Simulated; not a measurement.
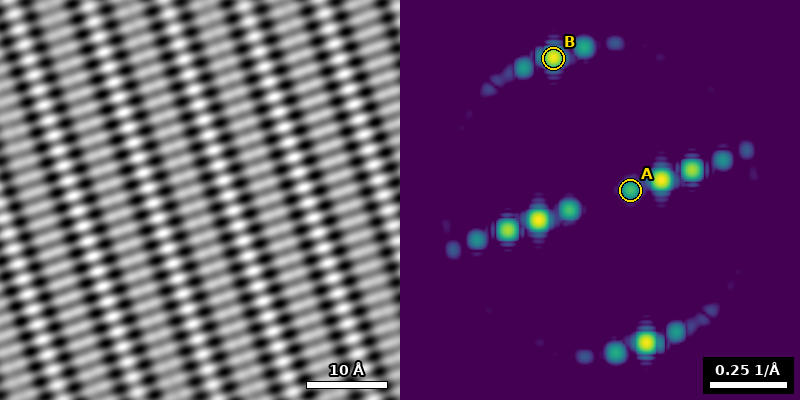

Phase-contrast TEM-like image of a crystal. Simulated in the weak-phase-object approximation with neutral-atom potentials: 300 kV, Cs = 1.00 mm, defocus −532 Å (negative is underfocus), defocus spread 30 Å, aperture 0.51 1/Å.

The right panel is the modulus of the image's Fourier transform on a logarithmic scale.

**Which lattice spacings do the marked spots stand for, and what angle do A and B enclose?**

A: 9.4 Å, B: 2.0 Å; A and B enclose about 90°.

The crystal is Th2S3 (R-3m, No. 166) along [210]; the spots are (003) and (1 -2 0). Atomic positions: the geometry given to an electronic-structure calculation, possibly off equilibrium; the starting structure was generated, so it need not be a known form of this composition.

Time and hardware: the PBE single point behind this (5 atoms in its input) needed 2.4 s (wall time) on 8 threads (processor not recorded). The program was a development build.
